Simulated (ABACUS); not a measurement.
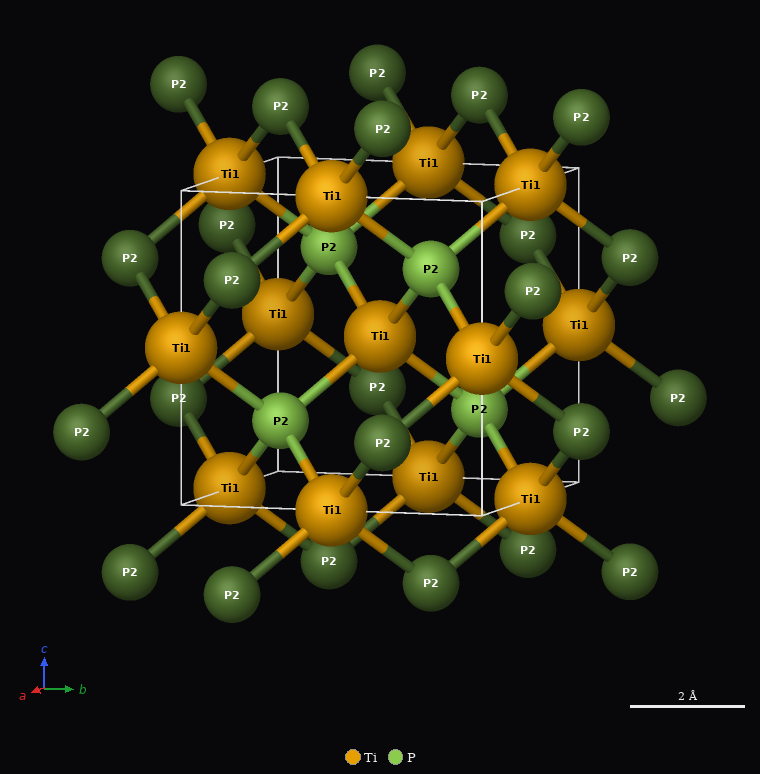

Fig. 1: The structure (ball-and-stick view of the cell 4 times as large as that of the calculation, set on its symmetry axes, seen slightly off an axis; neighbours outside the cell are drawn fainter; atoms are numbered from 1 in the order of the input). An atom can appear more than once, as a periodic image. Near neighbours in the periodic cell (some may lie outside the picture): Ti has 4 P at 2.40 Å; P has 4 Ti at 2.40 Å.

## Electronic-structure run of TiP (part 1 of 2)

TiP (F-43m, 2 atoms in the cell), computed with Kohn-Sham DFT of a periodic cell, TPSS, SG15 ONCV 1.2 PBE, no spin polarisation (ABACUS 3.10.1).

The structure was built on a prototype by a generator; it need not be a known phase. It belongs to a series of runs on one base structure; here: functional = TPSS.

## Input
```
INPUT_PARAMETERS
suffix              TiP
calculation         scf
basis_type          pw
pseudo_dir          ./
symmetry            1
dft_functional      MGGA_X_TPSS+MGGA_C_TPSS
ecutwfc             84
pseudo_rcut         7
nspin               1
nbands              19
ks_solver           dav
smearing_method     fd
smearing_sigma      0.00367493
scf_thr             1e-08
scf_nmax            100
mixing_type         broyden
mixing_beta         0.7
cal_force           1
cal_stress          1
mixing_tau          1
out_chg             1
kpar                4
```

## File STRU
```
ATOMIC_SPECIES
Ti 47.8670 Ti_ONCV_PBE-1.2.upf
P 30.9738 P_ONCV_PBE-1.2.upf

LATTICE_CONSTANT
7.4169235160

LATTICE_VECTORS
0.0000000000 0.7071067812 0.7071067812
0.7071067812 0.0000000000 0.7071067812
0.7071067812 0.7071067812 0.0000000000

ATOMIC_POSITIONS
Cartesian

Ti
0.0
1
0.7071067812 0.7071067812 0.7071067812 1 1 1

P
0.0
1
0.3535533906 0.3535533906 0.3535533906 1 1 1
```

## File KPT
```
K_POINTS
0
Gamma
6 6 6 0 0 0
```

Run as:
```bash
OMP_NUM_THREADS=1 mpirun -np 4 abacus > log
```

## Log
```
ABACUS v3.10.1

               Atomic-orbital Based Ab-initio Computation at UStc

 ------------------------------------------------------------------------------------

 READING GENERAL INFORMATION
                           global_out_dir = OUT.TiP/
                           global_in_card = INPUT
                               pseudo_dir = ./
                              orbital_dir =
                                    DSIZE = 4
                                    GSIZE = 1

 READING UNITCELL INFORMATION
                                    ntype = 2
                  lattice constant (Bohr) = 7.41692
              lattice constant (Angstrom) = 3.92487

 READING ATOM TYPE 1
                               atom label = Ti
                      L=0, number of zeta = 1
                      L=1, number of zeta = 1
                      L=2, number of zeta = 1
             number of atom for this type = 1

 READING ATOM TYPE 2
                               atom label = P
                      L=0, number of zeta = 1
                      L=1, number of zeta = 1
                      L=2, number of zeta = 1
             number of atom for this type = 1

                        TOTAL ATOM NUMBER = 2
CARTESIAN COORDINATES ( UNIT =       7.416923516000 Bohr ).
    atom                   x                   y                   z     mag                  vx                  vy                  vz
tauc_Ti1            0.7071067812        0.7071067812        0.7071067812  0.0000        0.0000000000        0.0000000000        0.0000000000
tauc_P1            0.3535533906        0.3535533906        0.3535533906  0.0000        0.0000000000        0.0000000000        0.0000000000

                          Volume (Bohr^3) = 288.507
                             Volume (A^3) = 42.7523

 Lattice vectors: (Cartesian coordinate: in unit of a_0)
                   +0           +0.707107           +0.707107
            +0.707107                  +0           +0.707107
            +0.707107           +0.707107                  +0
 Reciprocal vectors: (Cartesian coordinate: in unit of 2 pi/a_0)
            -0.707107           +0.707107           +0.707107
            +0.707107           -0.707107           +0.707107
            +0.707107           +0.707107           -0.707107
 The esolver type has been set to : ksdft_pw

                PAO radial cut off (Bohr) = 7

 Read in pseudopotential file is Ti_ONCV_PBE-1.2.upf
                     pseudopotential type = NC
          exchange-correlation functional = PBE
                 nonlocal core correction = 0
                        valence electrons = 12
                                     lmax = 2
                           number of zeta = 0
                     number of projectors = 6
                           L of projector = 0
                           L of projector = 0
                           L of projector = 1
                           L of projector = 1
                           L of projector = 2
                           L of projector = 2
 XC functional updated to : MGGA_X_TPSS+MGGA_C_TPSS
          exchange-correlation functional = MGGA_X_TPSS+MGGA_C_TPSS
                PAO radial cut off (Bohr) = 7

 Read in pseudopotential file is P_ONCV_PBE-1.2.upf
                     pseudopotential type = NC
          exchange-correlation functional = PBE
                 nonlocal core correction = 0
                        valence electrons = 5
                                     lmax = 1
                           number of zeta = 0
                     number of projectors = 4
                           L of projector = 0
                           L of projector = 0
                           L of projector = 1
                           L of projector = 1
 XC functional updated to : MGGA_X_TPSS+MGGA_C_TPSS
          exchange-correlation functional = MGGA_X_TPSS+MGGA_C_TPSS
     initial pseudo atomic orbital number = 0

 SETUP THE ELECTRONS NUMBER
            electron number of element Ti = 12
      total electron number of element Ti = 12
             electron number of element P = 5
       total electron number of element P = 5
            AUTOSET number of electrons:  = 17
                           occupied bands = 9
                                   NBANDS = 19
                                   NLOCAL = 18

%%%%%%%%%%%%%%%%%%%%%%%%%%%%%%%%%%%%%%%%%%%%%%%%%%%%%%%%%%%%%%%%%%%%%%%%%%%%%%%%%%%%%%%%%%%%%%%%%%%%%%%%%%
 Warning: the number of valence electrons in pseudopotential > 4 for Ti: [Ar] 3d2 4s2
 Pseudopotentials with additional electrons can yield (more) accurate outcomes, but may be less efficient.
 If you're confident that your chosen pseudopotential is appropriate, you can safely ignore this warning.
%%%%%%%%%%%%%%%%%%%%%%%%%%%%%%%%%%%%%%%%%%%%%%%%%%%%%%%%%%%%%%%%%%%%%%%%%%%%%%%%%%%%%%%%%%%%%%%%%%%%%%%%%%

 SETUP THE PLANE WAVE BASIS
 energy cutoff for charge/potential (unit:Ry) = 336
            fft grid for charge/potential = [ 45, 45, 45 ]
                        fft grid division = [ 1, 1, 1 ]
        big fft grid for charge/potential = [ 45, 45, 45 ]
                                     nbxx = 91125
                                     nrxx = 91125

 SETUP PLANE WAVES FOR CHARGE/POTENTIAL
                    number of plane waves = 30155
                         number of sticks = 1285

 PARALLEL PW FOR CHARGE/POTENTIAL
     PROC   COLUMNS(POT)             PW
        1           1285          30155
 --------------- sum -------------------
        1           1285          30155
                            number of |g| = 315
                                  max |g| = 468
                                  min |g| = 0

----------- Double Check Mixing Parameters Begin ------------
mixing_type: broyden
mixing_beta: 0.7
mixing_gg0: 1
mixing_gg0_min: 0.1
mixing_ndim: 8
----------- Double Check Mixing Parameters End ------------

 LATTICE VECTORS: (CARTESIAN COORDINATE: IN UNIT OF A0)
                   +0           +0.707107           +0.707107
            +0.707107                  +0           +0.707107
            +0.707107           +0.707107                  +0
                       right hand lattice = 1
                                   NORM_A = 1
                                   NORM_B = 1
                                   NORM_C = 1
                           ALPHA (DEGREE) = 60
                           BETA  (DEGREE) = 60
                           GAMMA (DEGREE) = 60

 The lattice vectors have been changed (STRU_SIMPLE.cif)

(for optimal symmetric configuration:)
                             BRAVAIS TYPE = 3
                     BRAVAIS LATTICE NAME = 03. Cubic F (face-centered)
                                    ibrav = 3
                                    IBRAV = 3
                                  BRAVAIS = FACE CENTERED CUBIC
                       LATTICE CONSTANT A = 1.41421
Original cell was already a primitive cell.
                        ROTATION MATRICES = 48
              PURE POINT GROUP OPERATIONS = 24
                   SPACE GROUP OPERATIONS = 24
                                       C2 = 3
                                       C3 = 8
                                       C4 = 0
                                       C6 = 0
                                       S1 = 6
                                       S3 = 0
                                       S4 = 6
                                       S6 = 0
                              POINT GROUP = T_d
                                       C2 = 3
                                       C3 = 8
                                       C4 = 0
                                       C6 = 0
                                       S1 = 6
                                       S3 = 0
                                       S4 = 6
                                       S6 = 0
               POINT GROUP IN SPACE GROUP = T_d

 SETUP K-POINTS
                                    nspin = 1
                   Input type of k points = Monkhorst-Pack(Gamma)
                                   nkstot = 216
                       right hand lattice = 1
(for reciprocal lattice: )
                             BRAVAIS TYPE = 2
                     BRAVAIS LATTICE NAME = 02. Cubic I (body-centered)
                                    ibrav = 2
                       right hand lattice = 1
(for k-lattice: )
                             BRAVAIS TYPE = 2
                     BRAVAIS LATTICE NAME = 02. Cubic I (body-centered)
                                    ibrav = 2
                       right hand lattice = 1
                        ROTATION MATRICES = 48
                               nkstot_ibz = 16
K-POINTS REDUCTION ACCORDING TO SYMMETRY
     IBZ    DIRECT_X    DIRECT_Y    DIRECT_Z  WEIGHT  ibz2bz
       1  0.00000000  0.00000000  0.00000000  0.0046       0
       2  0.16666667  0.16666667  0.16666667  0.0370       1
       3  0.33333333  0.33333333  0.33333333  0.0370       2
       4  0.50000000  0.50000000  0.50000000  0.0185       3
       5  0.16666667  0.16666667  0.00000000  0.0278       7
       6  0.33333333  0.33333333  0.16666667  0.1111       8
       7  0.50000000  0.50000000  0.33333333  0.1111       9
       8  0.50000000  0.33333333  0.33333333  0.1111      10
       9  0.33333333  0.16666667  0.16666667  0.0556      11
      10  0.33333333  0.33333333  0.00000000  0.0278      14
      11  0.50000000  0.50000000  0.16666667  0.1111      15
      12 -0.33333333  0.33333333  0.33333333  0.0556      16
      13  0.50000000  0.50000000  0.00000000  0.0139      21
      14  0.50000000  0.33333333  0.16666667  0.1111      51
      15  0.50000000  0.33333333 -0.33333333  0.1111      52
      16  0.50000000  0.33333333 -0.16666667  0.0556      58

                               nkstot now = 16
[... K-POINTS DIRECT COORDINATES: 16 rows ...]

           k-point number in this process = 4
       minimum distributed K point number = 4
[... stars of the k points ...]

[... K-POINTS CARTESIAN COORDINATES: 4 rows ...]

[... K-POINTS DIRECT COORDINATES: 4 rows ...]

 SETUP PLANE WAVES FOR WAVE FUNCTIONS
     energy cutoff for wavefunc (unit:Ry) = 84
              fft grid for wave functions = [ 45, 45, 45 ]
                    number of plane waves = 4477
                         number of sticks = 361

 PARALLEL PW FOR WAVE FUNCTIONS
     PROC   COLUMNS(POT)             PW
        1            361           4477
 --------------- sum -------------------
        1            361           4477

 SETUP NONLOCAL PSEUDOPOTENTIALS IN PLANE WAVE BASIS
 Ti non-local projectors:
 projector 1 L=0
 projector 2 L=0
 projector 3 L=1
 projector 4 L=1
 projector 5 L=2
 projector 6 L=2
 P non-local projectors:
 projector 1 L=0
 projector 2 L=0
 projector 3 L=1
 projector 4 L=1
      TOTAL NUMBER OF NONLOCAL PROJECTORS = 26

 Init Non-Local PseudoPotential table :
 Init Non-Local-Pseudopotential done.

                                     npwx = 3753

 -------------------------------------------
 SELF-CONSISTENT
 -------------------------------------------
                                 init_chg = atomic

 PW ALGORITHM --------------- ION=   1  ELEC=   1--------------------------------
```

Timing: a run of the TPSS band structure behind this (2 atoms in its input) took 35 s of wall time on 4 MPI ranks of AMD EPYC 7571. The host was shared with other jobs, which can slow a run.
